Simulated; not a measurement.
**C: geometry relaxation (part 1 of 2)**

C (5 atoms in the cell), computed with DFT, PBE, plane waves, PAW, spin-polarised.

The structure was made by a generator, so it may or may not be a known phase. Some settings of this run were made unusual or wrong on purpose. Figures and captions count atoms from 1; the log counts them from 0 in places.

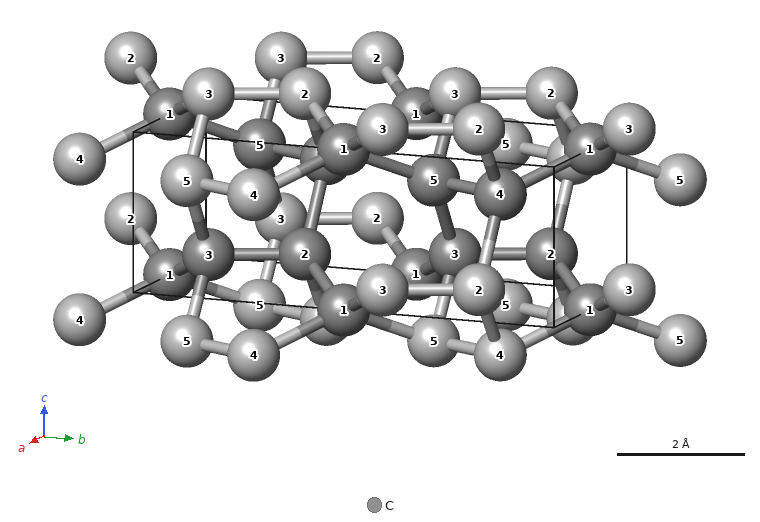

Figure 1. The structure as given in the input (ball-and-stick view of the cell 2 times as large as that of the calculation, set on its symmetry axes, seen slightly off an axis; neighbours outside the cell are drawn fainter; atoms are numbered from 1 in the order of the input). Near neighbours in the crystal (not all of them lie inside the picture): C has 4 C at 1.52 to 1.65 Å.

### Input
```yaml
crystal:
  lattice:
    - [1.5082752602, -3.5903394042, 0.0]
    - [1.5082752602, 3.5903394042, 0.0]
    - [0.0, 0.0, 2.5892095076]
  atoms:
    - { symbol: C, position: [0.5, 0.5, 0.0] }
    - { symbol: C, position: [0.3018624707, 0.9954186888, 0.236312989] }
    - { symbol: C, position: [0.6981375293, 0.0045813112, 0.236312989] }
    - { symbol: C, position: [0.0045813112, 0.6981375293, 0.763687011] }
    - { symbol: C, position: [0.9954186888, 0.3018624707, 0.763687011] }
basis:
  ecutwfc: 420
kpoints:
  mp_grid: { grid: [8, 8, 10] }
hamiltonian:
  xc: pbe
scf:
  occupations: { method: gaussian, width: 0.02 }
  max_iter: 100
output:
  forces: true
  eigenvalues: true
  stress: true
relax:
  adjacent_minimum: "off"
  f_tol: 0.01
  max_steps: 80
  cell: { stress_tol: 0.05 }
magnetization:
  spin_polarized: true
  initial_magnetization: 40
```

Launch command:
```bash
dft run input.yaml --threads 1 --pin off --max-ram 2560MiB --backend cpu --events-out ev --progress --plain --runs-dir out
```

### Log
```
The last accepted step is kept in [file] (removed where the run ends without a failure and the disk answers)
Engine: dft, x86_64-unknown-linux-gnu
Pseudopotentials: kind: paw
Pseudopotential: C, paw, valence charge 4, recommended cutoff 420 eV (normal), C.paw
Functional definition: PBE
  parameter kappa = 0.804
  parameter beta = 0.06672455060314922
  exchange = pbe_x(kappa = kappa, mu = beta*pi^2/3)
  correlation = pbe_c(beta = beta)
Crystal: 5 atoms, lattice volume = 28.042 Å³
Basis set: ecut = 420 eV, 547 PW (Γ), exchange–correlation on 54×54×36 points (8 copies of the dense FFT grid, shifted against one another)
Bands: 36, of which v1, the nominal top of the filled ones, is band 10 counted from 1 (9 counted from 0)
Symmetry: 4 space group operations
Space group: C222 (ITA 21), of the structure as read, at distance tolerance 3.0e-5 Å
Magnetic group: BNS 21.38 (UNI 136), of the structure as read, at distance tolerance 3.0e-5 Å
k-points: 126 of 640 (time reversal used)
Non-local potential: C, projectors of the file, l = 0: 2, l = 1: 2, l = 2: 1
PAW form: soft (Blöchl's): semilocal exchange-correlation on the pseudo side does not see the compensation charge
PAW one-centre angular grid: C, 110 points (default); XC on 64 Gauss nodes
Initial density: superposition of atomic densities (chi_scale 0.1, normalization cell)
Starting moments: Σ|m| = 40 μB on 5 of 5 sites
Initial wavefunctions: pseudopotential atomic-orbital guess
Functional: x = pbe(κ = 0.804, μ = 0.2195149727645171), c = pbe(β = 0.06672455060314922)
SCF iter   1: F=—  HF=-1216.356362 eV  |F-HF|=—  |Δ(HF+E_count)|=         —  Δρ=3.94e-1 (↑3.46e-1 ↓3.94e-1)  dr2=3.40e0  dr2_m=3.43e1  M=1.121 μB ∫|m|=1.121 μB  β_m=0.30  ethr=3.10e-3  ⟨swp⟩=5.4  Hψ=40281  notcnv=0  defer=713
preconditioner: auto → none  [metal: Δε(μ)=0.014 eV  Ē_g=31.281 eV  σ=0.020 eV  W_gap=0.39  n_scr=8 (ndim 8)  ℏωp=31.4 eV  f_vac=0.000  D(μ)=0.87/eV (n_scr^D=6)  sad-step TF]
SCF iter   2: F=—  HF=-1233.574578 eV  |F-HF|=—  |Δ(HF+E_count)|=    1.72e1  Δρ=2.92e-1 (↑2.60e-1 ↓2.92e-1)  dr2=1.84e0  dr2_m=1.90e1  M=0.168 μB ∫|m|=0.204 μB  β_m=0.30  ethr=3.10e-3  ⟨swp⟩=2.0  Hψ=14948  notcnv=0  defer=3862
SCF iter   3: F=—  HF=-1241.840221 eV  |F-HF|=—  |Δ(HF+E_count)|=    8.27e0  Δρ=1.94e-1 (↑1.88e-1 ↓1.94e-1)  dr2=6.76e-2  dr2_m=9.37e0  M=0.000 μB ∫|m|=0.101 μB  β_m=0.30  ethr=3.10e-3  ⟨swp⟩=2.4  Hψ=10606  notcnv=0  defer=3862
SCF iter   4: F=—  HF=-1245.976109 eV  |F-HF|=—  |Δ(HF+E_count)|=    4.14e0  Δρ=1.33e-1 (↑1.33e-1 ↓1.33e-1)  dr2=8.69e-3  dr2_m=4.56e0  M=0.000 μB ∫|m|=0.073 μB  β_m=0.30  ethr=3.38e-4  ⟨swp⟩=2.3  Hψ=12687  notcnv=0  defer=3846
SCF iter   5: F=—  HF=-1247.979299 eV  |F-HF|=—  |Δ(HF+E_count)|=    2.00e0  Δρ=9.32e-2 (↑9.25e-2 ↓9.32e-2)  dr2=1.35e-3  dr2_m=2.22e0  M=0.000 μB ∫|m|=0.051 μB  β_m=0.30  ethr=4.35e-5  ⟨swp⟩=2.8  Hψ=10852  notcnv=0  defer=3842
SCF iter   6: F=—  HF=-1248.904398 eV  |F-HF|=—  |Δ(HF+E_count)|=   9.25e-1  Δρ=6.50e-2 (↑6.50e-2 ↓6.49e-2)  dr2=1.51e-4  dr2_m=1.08e0  M=0.000 μB ∫|m|=0.038 μB  β_m=0.30  ethr=6.73e-6  ⟨swp⟩=2.1  Hψ=11322  notcnv=0  defer=3832
Mixer restart at iter 6: flushing history
spin-set hold released at iteration 6 (site moments contracting): the magnetisation degrees of freedom join the quasi-Newton model from the next iteration; the mixer history was flushed
SCF iter   7: F=—  HF=-1249.353933 eV  |F-HF|=—  |Δ(HF+E_count)|=   4.50e-1  Δρ=4.55e-2 (↑4.55e-2 ↓4.54e-2)  dr2=8.10e-5  dr2_m=5.31e-1  M=0.000 μB ∫|m|=0.028 μB  β_m=0.65  ethr=7.57e-7  ⟨swp⟩=2.0  Hψ=10552  notcnv=0  defer=3832
SCF iter   8: F=—  HF=-1249.784666 eV  |F-HF|=—  |Δ(HF+E_count)|=   4.31e-1  Δρ=3.63e-4 (↑3.59e-4 ↓3.63e-4)  dr2=1.73e-5  dr2_m=2.94e-5  M=0.000 μB ∫|m|=0.004 μB  β_m=0.72  ethr=4.05e-7  ⟨swp⟩=3.2  Hψ=14093  notcnv=0  defer=3832
SCF iter   9: F=—  HF=-1249.781038 eV  |F-HF|=—  |Δ(HF+E_count)|=   3.63e-3  Δρ=1.98e-4 (↑1.98e-4 ↓1.53e-4)  dr2=1.24e-5  dr2_m=5.67e-6  M=0.000 μB ∫|m|=0.001 μB  β_m=0.73  ethr=8.64e-8  ⟨swp⟩=2.0  Hψ=8037  notcnv=0  defer=3831
SCF iter  10: F=—  HF=-1249.781045 eV  |F-HF|=—  |Δ(HF+E_count)|=   7.15e-6  Δρ=1.36e-4 (↑7.69e-5 ↓1.36e-4)  dr2=1.04e-5  dr2_m=1.39e-6  M=0.000 μB ∫|m|=0.001 μB  β_m=0.64  ethr=6.21e-8  ⟨swp⟩=2.2  Hψ=7176  notcnv=0  defer=3831
SCF iter  11: F=—  HF=-1249.781045 eV  |F-HF|=—  |Δ(HF+E_count)|=   3.69e-7  Δρ=2.46e-5 (↑2.46e-5 ↓1.24e-5)  dr2=2.01e-7  dr2_m=6.95e-8  M=0.000 μB ∫|m|=0.000 μB  β_m=0.66  ethr=5.18e-8  ⟨swp⟩=2.7  Hψ=7503  notcnv=0  defer=3831
SCF iter  12: F=—  HF=-1249.781045 eV  |F-HF|=—  |Δ(HF+E_count)|=   2.42e-8  Δρ=8.20e-6 (↑8.20e-6 ↓7.12e-6)  dr2=5.40e-9  dr2_m=1.43e-8  M=0.000 μB ∫|m|=0.000 μB  β_m=0.71  ethr=5.00e-10  ⟨swp⟩=8.9  Hψ=47550  notcnv=0
SCF iter  13: F=—  HF=-1249.781045 eV  |F-HF|=—  |Δ(HF+E_count)|=   1.37e-8  Δρ=3.49e-6 (↑2.76e-6 ↓3.49e-6)  dr2=3.63e-10  dr2_m=2.48e-9  M=0.000 μB ∫|m|=0.000 μB  β_m=0.82  ethr=2.70e-11  ⟨swp⟩=3.1  Hψ=15742  notcnv=0
SCF iter  14: F=—  HF=-1249.781045 eV  |F-HF|=—  |Δ(HF+E_count)|=   3.09e-9  Δρ=6.73e-7 (↑6.73e-7 ↓5.34e-7)  dr2=6.49e-11  dr2_m=8.24e-11  M=0.000 μB ∫|m|=0.000 μB  β_m=0.82  ethr=1.82e-12  ⟨swp⟩=2.1  Hψ=13592  notcnv=0
SCF iter  15: F=-1249.781045 eV  HF=-1249.781045 eV  |F-HF|=1.36e-12  |Δ(HF+E_count)|=  9.19e-11  Δρ=1.30e-7 (↑1.28e-7 ↓1.30e-7)  dr2=4.18e-12  dr2_m=3.54e-12  M=0.000 μB ∫|m|=0.000 μB  ethr=1.00e-12  ⟨swp⟩=2.0  Hψ=12635  notcnv=0
WARN: the starting moments were not kept: the SCF closed with an absolute magnetisation of 1.5e-6 μB, where they sum to 40 μB in size (5 sites). That is at most 0.1 of that sum. Measured as dr2_m measures the in/out step, that magnetisation stands 3.8e-13 eV from none, at or under the dr2_threshold of 1.0e-7 eV: it is no larger than a step whose dr2_m would equal this threshold. The system may hold no moment; this SCF shows only that its start led to no more than that. To try another start: raise the starting moments (crystal.atoms[].spin, magnetization.per_species, magnetization.initial_magnetization, or on a non-collinear deck that types none of these the spinor_matrix: blocks that start its atoms; where the total moment is fixed, keep their sum and leave initial_magnetization as it is; typed ones take the place of any that the run laid by itself, positive ones on a crystal's lanthanoids without a Hubbard term where scf.initial_density.shell_occupations: [] is typed) or, if the notice of its spin-set hold's release reads "site moments contracting" or "site moments show no strong build", lengthen the hold (scf.mixing.spin_hold: { on: { confirm: 4 } }). Each may lead to a state that holds a moment. A second SCF, from the converged charge density, with the starting moments and any scf.initial_density.shell_occupations laid on it anew, would have followed, and was not run: the deck does not ask for one (magnetization.retry_lost_moments is false, the default). To let it run, set magnetization.retry_lost_moments: true and run the deck again, where that key's refused combinations let it; where memory then withholds it, that run's warning says so.
SCF 1 converged in 15 iterations: F = -1249.781045 eV  dr2 = 4.18e-12
  greatest PAW one-centre occupation: 0.646 electrons in one spin orbital (limit 2), on the C atom at site 4 (counted from 0), in its partial waves of l = 0
relax step   1: F+E_penalty+E_count = -1249.78104462 eV  Δ(F+E_penalty+E_count) = +0.000e0 eV  max|allowed force component| = 4.305e-3 eV/Å  Δτ_max = 0.0000 Å  P = +0.202 GPa  Ω = 28.042 Å³  (15 SCF iters, dr2 threshold 1.00e-7 eV, accepted)
Crystal: 5 atoms, lattice volume = 28.050 Å³
Basis set: ecut = 420 eV, 549 PW (Γ), exchange–correlation on 54×54×36 points (8 copies of the dense FFT grid, shifted against one another)
Initial density: handed on by an earlier stage of this run
Starting moments: Σ|m| = 40 μB on 5 of 5 sites; this step starts from the density that it was given
Initial wavefunctions: those handed on with the density
iter 1 solved again at ethr=4.85e-9 eV; its pass at ethr=3.10e-3 eV (dr2=9.70e-7 eV) is discarded
SCF iter   1: F=—  HF=-1249.780997 eV  |F-HF|=—  |Δ(HF+E_count)|=         —  Δρ=1.28e-4 (↑1.22e-4 ↓1.28e-4)  dr2=9.49e-7  dr2_m=3.63e-6  M=0.000 μB ∫|m|=0.001 μB  β_m=0.30  ethr=4.85e-9  ⟨swp⟩=2.2  Hψ=33870  notcnv=0
preconditioner: auto → none  [insulator: Δε(μ)=3.315 eV  Ē_g=31.015 eV  σ=0.020 eV  W_gap=1.00  n_scr=8 (ndim 8)  ℏωp=31.4 eV  f_vac=0.000  D(μ)=0.00/eV (n_scr^D=0)  ε∞_Penn≈2.0]
SCF iter   2: F=—  HF=-1249.780999 eV  |F-HF|=—  |Δ(HF+E_count)|=   2.39e-6  Δρ=8.98e-5 (↑8.67e-5 ↓8.98e-5)  dr2=3.75e-7  dr2_m=1.84e-6  M=0.000 μB ∫|m|=0.001 μB  β_m=0.64  ethr=4.75e-9  ⟨swp⟩=1.0  Hψ=9091  notcnv=0
iter 3 did not close the SCF: its close was put off for a magnetic moment that had not settled (scf_convergence_deferred on its scf_iter line)
SCF iter   3: F=-1249.781002 eV  HF=-1249.781002 eV  |F-HF|=6.45e-9  |Δ(HF+E_count)|=   2.75e-6  Δρ=9.16e-6 (↑9.16e-6 ↓8.73e-6)  dr2=3.47e-8  dr2_m=1.42e-8  M=0.000 μB ∫|m|=0.000 μB  β_m=0.64  ethr=1.26e-9  ⟨swp⟩=4.5  Hψ=32953  notcnv=0
iter 4 did not close the SCF: its close was put off for a magnetic moment that had not settled (scf_convergence_deferred on its scf_iter line)
SCF iter   4: F=-1249.781002 eV  HF=-1249.781002 eV  |F-HF|=7.96e-9  |Δ(HF+E_count)|=   1.63e-8  Δρ=5.35e-6 (↑4.61e-6 ↓5.35e-6)  dr2=1.57e-8  dr2_m=3.89e-9  M=0.000 μB ∫|m|=0.000 μB  β_m=0.59  ethr=1.74e-10  ⟨swp⟩=1.4  Hψ=20586  notcnv=0
iter 5 did not close the SCF: its close was put off for a magnetic moment that had not settled (scf_convergence_deferred on its scf_iter line)
SCF iter   5: F=-1249.781002 eV  HF=-1249.781002 eV  |F-HF|=6.75e-11  |Δ(HF+E_count)|=   1.44e-9  Δρ=2.62e-6 (↑1.82e-6 ↓2.62e-6)  dr2=1.73e-9  dr2_m=9.46e-10  M=0.000 μB ∫|m|=0.000 μB  β_m=0.68  ethr=7.83e-11  ⟨swp⟩=1.0  Hψ=19152  notcnv=0
iter 6 did not close the SCF: its close was put off for a magnetic moment that had not settled (scf_convergence_deferred on its scf_iter line)
SCF iter   6: F=-1249.781002 eV  HF=-1249.781002 eV  |F-HF|=2.05e-12  |Δ(HF+E_count)|=   1.08e-9  Δρ=7.23e-7 (↑5.68e-7 ↓7.23e-7)  dr2=1.39e-10  dr2_m=8.73e-11  M=0.000 μB ∫|m|=0.000 μB  β_m=0.66  ethr=8.67e-12  ⟨swp⟩=1.0  Hψ=21676  notcnv=0
SCF iter   7: F=-1249.781002 eV  HF=-1249.781002 eV  |F-HF|=1.82e-12  |Δ(HF+E_count)|=  1.06e-10  Δρ=1.35e-7 (↑9.11e-8 ↓1.35e-7)  dr2=1.80e-12  dr2_m=3.07e-12  M=0.000 μB ∫|m|=0.000 μB  ethr=1.00e-12  ⟨swp⟩=1.0  Hψ=21671  notcnv=0
the starting moments were not kept: the SCF closed with an absolute magnetisation of 1.8e-6 μB, where they sum to 40 μB in size (5 sites). That is at most 0.1 of that sum. Measured as dr2_m measures the in/out step, that magnetisation stands 8.4e-13 eV from none, at or under the dr2_threshold of 2.5e-7 eV: it is no larger than a step whose dr2_m would equal this threshold.
SCF 2 converged in 7 iterations: F = -1249.781002 eV  dr2 = 1.80e-12
relax step   2: F+E_penalty+E_count = -1249.78100222 eV  Δ(F+E_penalty+E_count) = +4.239e-5 eV  max|allowed force component| = 3.527e-3 eV/Å  Δτ_max = 0.0001 Å  P = +0.087 GPa  Ω = 28.050 Å³  energy of the carried Pulay correction = -5.433e-5 eV  (7 SCF iters, dr2 threshold 2.52e-7 eV, accepted)
Crystal: 5 atoms, lattice volume = 28.056 Å³
iter 1 solved again at ethr=2.02e-9 eV; its pass at ethr=3.10e-3 eV (dr2=4.05e-7 eV) is discarded
```

Cost: the run behind this (5 atoms in its input) took 62 s on one thread of Intel Xeon Platinum 8488C (Sapphire Rapids), with a peak memory of 0.53 GiB. The host was shared with other jobs. The program was a development build.
